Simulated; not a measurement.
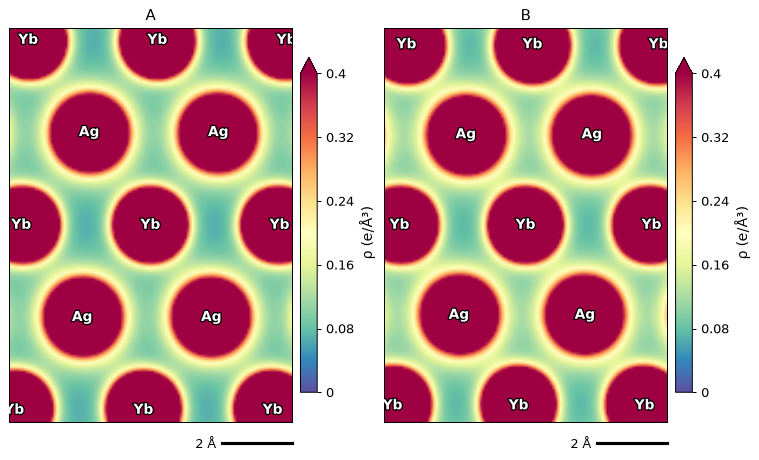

YbAg. The valence pseudo-density of two cells that differ in size, on the (011̄) plane of each (indices in the axes of the calculation cell), at one length scale and on one colour scale: A has 24.6 Å³ an atom and B 22.9.

The calculation used DFT PBEsol, scalar-relativistic, plane waves, PAW.

Core electrons are frozen (PAW), and the valence fields are smoothed inside the atomic spheres.

Q: What does the compression do to the bonding and the properties?

A: From the larger cell to the smaller, the shortest Yb–Ag contact goes from 3.15 to 3.07 Å, and the density at its midpoint from 0.15 to 0.17 e/Å³; the pressure goes from −3.3 to 0.1 GPa.

Of two timed runs behind this (PBEsol single point; inputs of 2 atoms), the shorter took 7.8 s of wall time and the longer 12 s, on 2 threads of Arm Neoverse V1. The hosts were shared, and the program was a development build.
